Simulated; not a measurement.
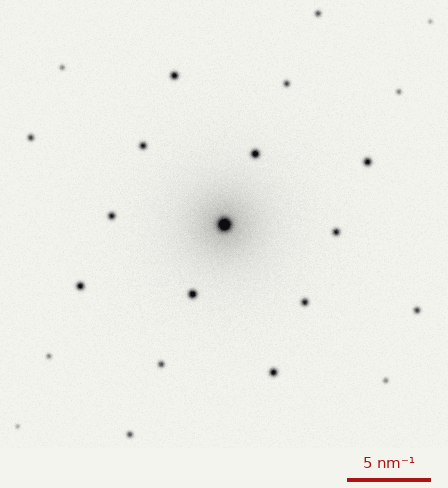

Simulated selected-area electron diffraction pattern (300 kV, kinematic approximation, thin crystal, B = 0.8 Å² for all atoms).

Phase: Mn, space group P6_3/mmc (No. 194), a = 2.493 Å, c = 4.037 Å (hexagonal axes). Structure: the input geometry of an electronic-structure calculation (not necessarily at equilibrium); the starting structure was generated, so it need not be a known form of this composition.

Determine the zone axis from the geometry of the pattern.

The spots form a centred rectangular net whose two shortest vectors correspond to d = 2.16 Å and 1.47 Å, 70.0° apart. They index as 0 1 0 and 1 0 -2, so the zone axis is ±[201] (or an equivalent direction of <201>).

Run time: the run behind this (2 atoms in its input) took 2.8 min of wall time on 2 threads of Intel Xeon Platinum 8259CL (Skylake/Cascade Lake). The host was shared, so the time is rough. The program was a development build.
